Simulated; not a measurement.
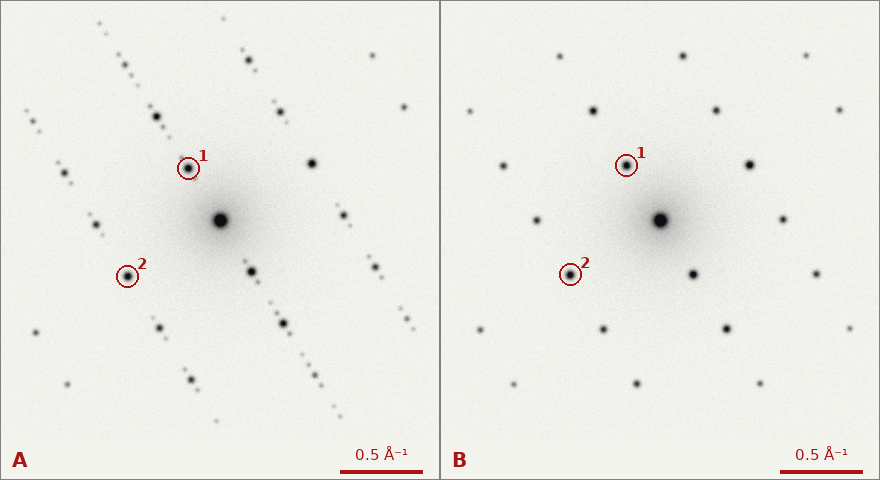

Kinematic electron diffraction patterns (300 kV, B = 0.5 Å², same scale) along [1-10] of the run's own cell, for the start and the end of one relaxation of BRh with DFT PBE, scalar-relativistic, plane waves, PAW. k mesh 12×12×4. The start is a generated model structure, and the relaxation ends in the nearest stationary point of its symmetry, not necessarily the ground state. Spot 1 is 0 0 -5 and spot 2 is 1 1 0 in both.

Start structure:

```
B Rh
1.0
     3.09635    0.00000    0.00000
    -1.54818    2.68152    0.00000
     0.00000    0.00000   12.74784
B Rh
5 5
Cartesian
  0.0000 0.0000 0.0000
  0.0000 1.7877 2.5496
  0.0000 0.0000 5.0991
  1.5482 0.8938 7.6487
  0.0000 1.7877 10.1983
  1.5482 0.8938 1.2748
  1.5482 0.8938 3.8244
  0.0000 1.7877 6.3739
  0.0000 0.0000 8.9235
  1.5482 0.8938 11.4731
```

Q: Which pattern belongs to the start structure, and which to the relaxed one?

A: B is the start: its cell gives d(1) = 2.550 Å, d(2) = 1.548 Å and an angle of 90.0°. A is the relaxed structure, with d(1) = 2.688 Å (+5.4 %), d(2) = 1.510 Å (-2.5 %) and 90.0°.

Q: Name reflections whose intensity changes strongly on relaxation.

A: 0 0 11, 0 0 9 come into sight.

Q: Summarise the relaxation behind the change.

A: The volume changed by +0.2 % to 10.61 Å³ an atom; with the mean shift removed, the atoms moved by up to 0.09 Å relative to the cell; the space group stayed P-3m1 (No. 164); the free energy fell by 44 meV an atom. Relaxed cell: a = 3.019 Å, b = 3.019 Å, c = 13.438 Å, α = 90.00°, β = 90.00°, γ = 120.00°.

The PBE cell relaxation behind this (10 atoms in its input) took 4 min of wall time on one thread of Arm Neoverse V1, with a peak memory of 0.59 GiB. The command was `dft run input.yaml --threads 1 --pin off --max-ram 2560MiB --backend cpu --events-out ev --progress --plain --runs-dir out`. The host was shared, and the program was a development build.
